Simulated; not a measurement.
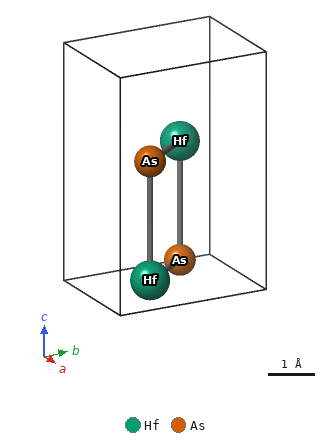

Fig. 1: The input geometry (ball-and-stick view of the cell of the calculation, seen slightly off an axis). An atom can appear more than once, as a periodic image. Near neighbours in the periodic cell (some may lie outside the picture): Hf has 5 As at 2.65 to 2.66 Å; As has 5 Hf at 2.65 to 2.66 Å.

**Single-point calculation of HfAs**

HfAs (P6₃/mmc, 4 atoms in the cell), computed with DFT, PBE, plane waves, PAW, no spin polarisation.

The structure was built on a prototype by a generator; it need not be a known phase. Some settings of this run were made unusual or wrong on purpose.

Input:
```yaml
crystal:
  lattice:
    - [4.595422425821, 0.0, 0.0]
    - [-2.297711212911, 3.979752561882, 0.0]
    - [0.0, 0.0, 5.3190151084]
  atoms:
    - { symbol: Hf, position: [0.6666666666667, 0.3333333333333, 0.0626] }
    - { symbol: Hf, position: [0.3333333333333, 0.6666666666667, 0.5626] }
    - { symbol: As, position: [0.6666666666667, 0.3333333333333, 0.5626] }
    - { symbol: As, position: [0.3333333333333, 0.6666666666667, 0.0626] }
basis:
  ecutwfc: 420
  ecutrho_ratio: 4
kpoints:
  mp_grid: { grid: [10, 10, 6] }
hamiltonian:
  xc: pbe
scf:
  occupations: { method: gaussian, width: 0.05 }
  convergence: { dr2_threshold: 1.0e-16 }
  max_iter: 50
output:
  forces: true
  stress: true
```

Run on 2 threads of Arm Neoverse V1, 24 GiB of memory available, shared host.

Run as:
```bash
dft run input.yaml --threads 2 --pin off --max-ram 2662MiB --backend cpu --events-out ev --progress --plain --runs-dir out
```

The program's output:
```
Engine: dft, aarch64-unknown-linux-gnu
Pseudopotentials: kind: paw
Pseudopotential: Hf, paw, valence charge 26, recommended cutoff 420 eV (normal), Hf.paw
Pseudopotential: As, paw, valence charge 15, recommended cutoff 420 eV (normal), As.paw
Functional definition: PBE
  parameter kappa = 0.804
  parameter beta = 0.06672455060314922
  exchange = pbe_x(kappa = kappa, mu = beta*pi^2/3)
  correlation = pbe_c(beta = beta)
Crystal: 4 atoms, lattice volume = 97.278 Å³
Basis set: ecut = 420 eV, 1907 PW (Γ), exchange–correlation on 64×64×72 points (8 copies of the dense FFT grid, shifted against one another)
Bands: 47, of which v1, the nominal top of the filled ones, is band 41 counted from 1 (40 counted from 0)
Symmetry: 24 space group operations
Space group: P63/mmc (ITA 194), of the structure as read, at distance tolerance 4.6e-5 Å
k-points: 56 of 600
Non-local potential: Hf, projectors of the file, l = 0: 3, l = 1: 2, l = 2: 2, l = 3: 3
Non-local potential: As, projectors of the file, l = 0: 2, l = 1: 2, l = 2: 3, l = 3: 1
PAW form: soft (Blöchl's): semilocal exchange-correlation on the pseudo side does not see the compensation charge
PAW one-centre angular grid: Hf, 590 points (default); XC on 64 Gauss nodes
PAW one-centre angular grid: As, 590 points (default); XC on 64 Gauss nodes
Initial density: superposition of atomic densities (neutral atoms: chi_scale 0, normalization atom), corrected by the library's trained network
Initial wavefunctions: pseudopotential atomic-orbital guess
Functional: x = pbe(κ = 0.804, μ = 0.2195149727645171), c = pbe(β = 0.06672455060314922)
SCF iter   1: F=—  HF=-41157.605687 eV  |F-HF|=—  |Δ(HF+E_count)|=         —  Δρ=3.57e-3  dr2=1.17e-2  ethr=1.77e-3  ⟨swp⟩=5.9  Hψ=8202  notcnv=0  defer=2
preconditioner: auto → LDOS  [metal: Δε(μ)=0.015 eV  Ē_g=11.575 eV  σ=0.050 eV  W_gap=0.17  n_scr=22 (ndim 8)  ℏωp=25.5 eV  f_vac=0.118  D(μ)=3.52/eV (n_scr^D=22)  β→1.0]
SCF iter   2: F=—  HF=-41157.604670 eV  |F-HF|=—  |Δ(HF+E_count)|=   1.02e-3  Δρ=1.51e-3  dr2=1.79e-3  ethr=1.42e-5  ⟨swp⟩=2.0  Hψ=5651  notcnv=0  defer=59
SCF iter   3: F=—  HF=-41157.604451 eV  |F-HF|=—  |Δ(HF+E_count)|=   2.19e-4  Δρ=3.44e-4  dr2=1.06e-4  ethr=2.19e-6  ⟨swp⟩=2.0  Hψ=4872  notcnv=0  defer=59
SCF iter   4: F=—  HF=-41157.604553 eV  |F-HF|=—  |Δ(HF+E_count)|=   1.02e-4  Δρ=2.06e-4  dr2=3.60e-5  ethr=1.29e-7  ⟨swp⟩=2.0  Hψ=4881  notcnv=0  defer=59
SCF iter   5: F=—  HF=-41157.604526 eV  |F-HF|=—  |Δ(HF+E_count)|=   2.78e-5  Δρ=4.08e-5  dr2=1.72e-6  ethr=4.39e-8  ⟨swp⟩=2.0  Hψ=4878  notcnv=0  defer=59
SCF iter   6: F=—  HF=-41157.604532 eV  |F-HF|=—  |Δ(HF+E_count)|=   6.57e-6  Δρ=1.79e-5  dr2=3.74e-7  ethr=2.10e-9  ⟨swp⟩=2.0  Hψ=4767  notcnv=0  defer=59
SCF iter   7: F=—  HF=-41157.604532 eV  |F-HF|=—  |Δ(HF+E_count)|=   2.88e-7  Δρ=5.67e-6  dr2=5.21e-8  ethr=4.56e-10  ⟨swp⟩=2.0  Hψ=4769  notcnv=0  defer=59
SCF iter   8: F=—  HF=-41157.604532 eV  |F-HF|=—  |Δ(HF+E_count)|=   4.24e-8  Δρ=1.67e-6  dr2=6.22e-9  ethr=6.35e-11  ⟨swp⟩=2.0  Hψ=3089  notcnv=0  defer=59
SCF iter   9: F=—  HF=-41157.604532 eV  |F-HF|=—  |Δ(HF+E_count)|=  1.82e-10  Δρ=4.36e-7  dr2=4.13e-10  ethr=7.59e-12  ⟨swp⟩=2.0  Hψ=3083  notcnv=0  defer=59
SCF iter  10: F=—  HF=-41157.604532 eV  |F-HF|=—  |Δ(HF+E_count)|=  9.46e-11  Δρ=1.16e-7  dr2=1.77e-11  ethr=5.03e-13 (applied; sched 1.00e-12)  ⟨swp⟩=2.0  Hψ=3086  notcnv=0  defer=60
SCF iter  11: F=—  HF=-41157.604532 eV  |F-HF|=—  |Δ(HF+E_count)|=  1.46e-11  Δρ=1.93e-8  dr2=3.07e-13  ethr=2.16e-14 (applied; sched 1.00e-12)  ⟨swp⟩=2.0  Hψ=4771  notcnv=0  defer=60
SCF iter  12: F=—  HF=-41157.604532 eV  |F-HF|=—  |Δ(HF+E_count)|=  1.46e-11  Δρ=5.34e-9  dr2=2.18e-14  ethr=3.74e-16 (applied; sched 1.00e-12)  ⟨swp⟩=2.0  Hψ=4796  notcnv=0  defer=60
SCF iter  13: F=—  HF=-41157.604532 eV  |F-HF|=—  |Δ(HF+E_count)|=  7.28e-12  Δρ=1.05e-9  dr2=1.20e-15  ethr=2.66e-17 (applied; sched 1.00e-12)  ⟨swp⟩=2.0  Hψ=4880  notcnv=0  defer=60
SCF iter  14: F=-41157.604532 eV  HF=-41157.604532 eV  |F-HF|=7.28e-12  |Δ(HF+E_count)|=    0.00e0  Δρ=2.33e-10  dr2=4.38e-17  ethr=1.00e-12  ⟨swp⟩=3.0  Hψ=7304  notcnv=0
SCF 1 converged in 14 iterations: F = -41157.604532 eV  dr2 = 4.38e-17
  greatest PAW one-centre occupation: 0.999 electrons in one spin orbital (limit 2), on the As atom at site 3 (counted from 0), in its partial waves of l = 2
```

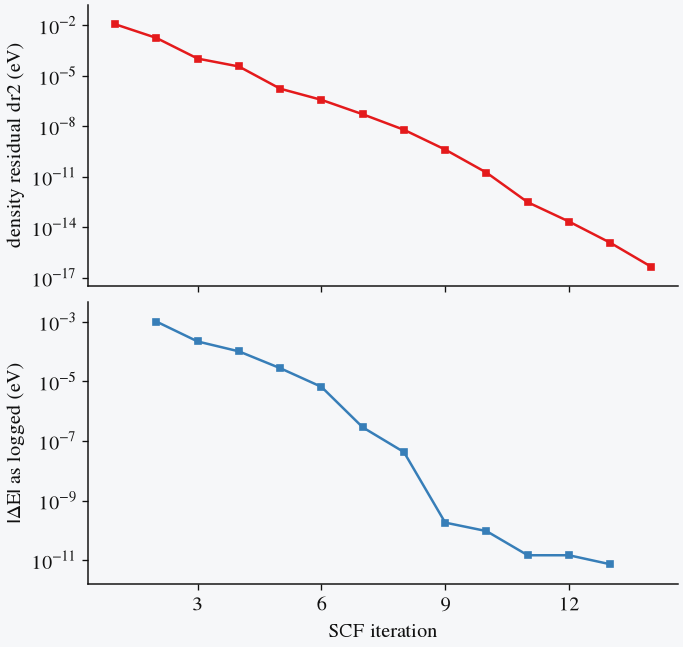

Fig. 2: Convergence of the self-consistent field: density residual dr2 and size of the energy change against the SCF iteration. The residual falls at every step.

```
SCF converged after 14 iterations
Free energy (F): -41157.604532 eV
Harris-Foulkes:  -41157.604532 eV  (|F-HF|=7.28e-12)
Internal energy: -41157.599910 eV  (E = F + TS)
E sigma→0 (E₀):  -41157.602221 eV
Entropy (-TS):   -0.004622 eV (-1.156 meV/atom)
Fermi energy:    14.001173 eV
--- Per-component energies (eV) ---
  E_band       = -657.130964
  E_kinetic    = 1053.811413
  E_local      = -16170.675708  (includes V_loc(G=0)·N_el)
  E_nonlocal   = -3830.216610
  E_hartree    = 7833.147096
  E_xc         = -758.120643
  E_vxc        = -690.793665  (∫ρ·V_xc dr)
  E_paw        = -17524.065392  (= ΣΔE_a)
  E_vpaw       = 3314.449403  (= ΣTr[D̂ρ^β])
  E_aug_tail   = 0.000012  (compensation charges beyond the density's cutoff)
  E_ewald      = -11761.480078
  E_smearing   = -0.004622  (= −TS)
  E_closure    = 0.000000  (closes the sum)
  Σ components = -41157.604532   (vs F -41157.604532, Δ=0.00e0)
--- Forces (eV/Å), atoms counted from 1 ---
  atom   1  Hf     0.00000000     0.00000000     0.00000000
  atom   2  Hf    -0.00000000    -0.00000000     0.00000000
  atom   3  As     0.00000000    -0.00000000     0.00000000
  atom   4  As    -0.00000000     0.00000000     0.00000000
  max |Σ_I F_I| component: 3.47e-18 eV/Å
--- Stress (GPa, compression-positive) ---
        0.002155      -0.000000       0.000000
       -0.000000       0.002155       0.000000
        0.000000       0.000000      -0.000582
  P = ⅓ Tr σ = 0.0012 GPa (0.012 kbar)
```

Outcome:

| quantity | value |
| --- | --- |
| outcome | converged |
| space group (tolerance 0.01 Å) | P6₃/mmc (194) |
| electrons treated | 82 |
| free energy | −41157.6045 eV |
| Fermi energy | 14.001 eV |
| pressure | 0.00 GPa |
| largest force (length of the vector) | under 0.001 eV/Å |
| wall time | 12 s (CPU time 23 s) |
| peak memory | 0.48 GiB |

This input holds a deliberate fault: an extremely tight threshold (`scf.convergence.dr2_threshold`). The threshold was met all the same, at the cost of more iterations.
